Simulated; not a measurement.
Structure (in its standard cell), the geometry relaxed with DFT PBE, scalar-relativistic, plane waves, PAW; the starting structure was generated, so it need not be a known form of this composition:

Space group Amm2 (No. 38). a = 4.026 Å, b = 7.245 Å, c = 4.961 Å, α = 90.00°, β = 90.00°, γ = 90.00°
```
atom  site  symmetry       x       y       z
  Al    4e       m..  0.5000  0.8039  0.9636
  Al    2a       mm2  0.0000  0.5000  0.7595
  Ni    4d       m..  0.0000  0.3248  0.1951
```

Predict the [100] zone-axis pattern (300 kV, kinematic, B = 0.5 Å²).

Answer. The spots form a centred rectangular net with both shortest vectors at d = 4.09 Å, 68.8° apart. They are 0 1 1 and 0 -1 1. The pattern has symmetry 2mm. The lattice centring (A) removes all reflections that break k + l = 2n.

Strongest reflections with d > 1.26 Å, one of each family (|F|² from tabulated Gaussian fits of the electron scattering factors, times a small damping for the curvature of the Ewald sphere):

```
  hkl  d (Å)  I (strongest = 100)
0 3 1  2.171                  100
0 2 0  3.623                   73
0 3 3  1.364                   32
0 0 2  2.481                   24
0 1 3  1.612                   11
0 5 1  1.391                    7
```

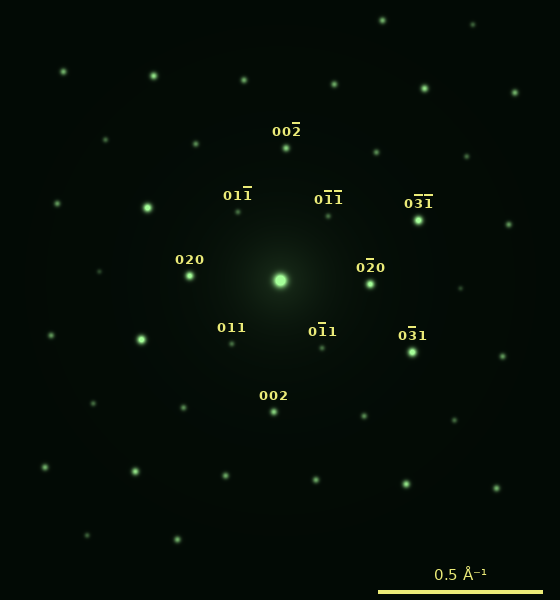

Calculated pattern, seen from the source side with [100] pointing towards the source.

Cost: the PBE cell relaxation behind this (5 atoms in its input) took 6.3 min (wall time) on one thread (processor not recorded). The command was `dft run input.yaml --threads 1 --pin off --max-ram 2560MiB --backend cpu --events-out ev --progress --plain --runs-dir out`. The program was a development build.
